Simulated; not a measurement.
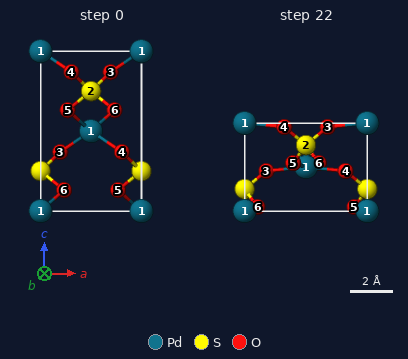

The structure of solid PdSO₄ (built on the InPS4-82 type type) before (left) and after (right) a relaxation, at one scale.

A ball-and-stick model of the conventional cell (2 times the calculation's cell), seen along the b axis. Lengths and directions refer to the drawn axes.

Theory: DFT, PBEsol, plane waves, PAW.

Input file:
```yaml
crystal:
  lattice:
    - [-2.43028448, 2.43028448, 3.85277333]
    - [2.43028448, -2.43028448, 3.85277333]
    - [2.43028448, 2.43028448, -3.85277333]
  atoms:
    - { symbol: Pd, position: [0.0, 0.0, 0.0] }
    - { symbol: S, position: [0.75, 0.25, 0.5] }
    - { symbol: O, position: [0.10132626, 0.56363308, 0.92688722] }
    - { symbol: O, position: [0.63674586, 0.17443904, 0.07311278] }
    - { symbol: O, position: [0.82556096, 0.89867374, 0.46230682] }
    - { symbol: O, position: [0.43636692, 0.36325414, 0.53769318] }
kpoints:
  mp_grid: { grid: [6, 6, 6] }
hamiltonian:
  xc: pbesol
scf:
  occupations: { method: fermi_dirac, width: 0.03 }
relax:
  f_tol: 0.01
  cell: {}
  max_steps: 120
```

Command:
```bash
dft run input.yaml --threads 2 --pin off --max-ram 2211MiB --backend cpu --events-out ev --progress --plain --runs-dir out
```

Summarise the run.

Answer. Over 17 accepted moves (22 points after the start) the energy falls by 784 meV per atom. Largest force component: 3.4 eV/Å at the start, 0.00058 eV/Å at the end. The pressure goes from −20.50 to 0.00 GPa. The line search rejected the trial step at point 18 of the run, counted from 0. The SCF was repeated 4 times at an unchanged geometry on a basis and grid sized afresh for the cell, which shifted the energy by 35.8 meV per atom at most. The largest moves relative to the cell, 0.84 Å, are those of O3, O4, O5 and O6. O3 goes roughly along [0 −3 2]. S and Pd stay in place. The drawn cell changes as follows: a = b 4.861 → 5.913 Å (+21.6 %), c 7.706 → 4.240 Å (−45.0 %); the volume changes by −18.6 %. Some distances before and after: S2–O3 1.735 → 1.494 Å, Pd1–O3 2.121 → 2.017 Å. Among the angles between lasting bonds that change: O3–Pd1–O4 123.2° → 169.1°, Pd1–O5–S2 106.7° → 126.2°, O3–Pd1–O5 103.1° → 90.5°. The space group stays I-4 (No. 82). The run took 80 s on 2 threads of Arm Neoverse V2 (shared host), peak memory 0.38 GiB.
